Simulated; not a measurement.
Given this structure, the geometry relaxed at fixed volume with DFT PBEsol, scalar-relativistic, plane waves, PAW; the starting structure was generated, so it need not be a known form of this composition, written in its standard cell:

```
CELL_PARAMETERS angstrom
2.97929 0.00000 0.00000
-1.48965 2.58014 0.00000
0.00000 0.00000 5.19591
ATOMIC_POSITIONS crystal
V 0.00000 0.00000 0.00000
P 0.33333 0.66667 0.31693
P 0.66667 0.33333 0.68307
```

> What does the kinematic electron diffraction pattern along [121] look like at 120 kV (B = 0.5 Å²)?

The spots form a centred rectangular net with both shortest vectors at d = 2.31 Å, 78.3° apart. They are 1 -1 1 and 1 0 -1. The pattern has symmetry 2mm. No reflection of this zone is absent.

Strongest reflections with d > 0.80 Å, one of each family (|F|² from tabulated Gaussian fits of the electron scattering factors, times a small damping for the curvature of the Ewald sphere):

```csv
hkl,d (Å),I (strongest = 100)
1 0 -1,2.311,100
0 1 -2,1.831,56
2 -1 0,1.490,33
2 0 -2,1.155,15
1 1 -3,1.129,13
3 -1 -1,0.958,8
```

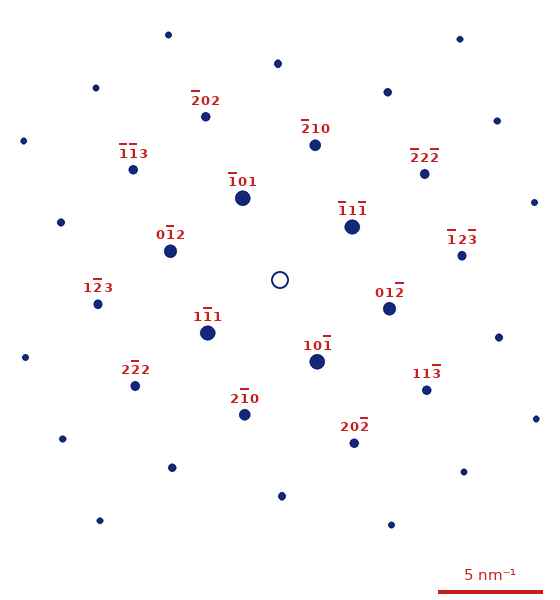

Calculated pattern, seen from the source side with [121] pointing towards the source.

Timing: the PBEsol fixed-volume relaxation behind this (3 atoms in its input) took 18 s of wall time on 4 threads of Arm Neoverse N1. Command: `dft run input.yaml --threads 4 --pin off --max-ram 4096MiB --backend cpu --events-out ev --progress --plain --runs-dir out`. The host was shared, and the program was a development build.
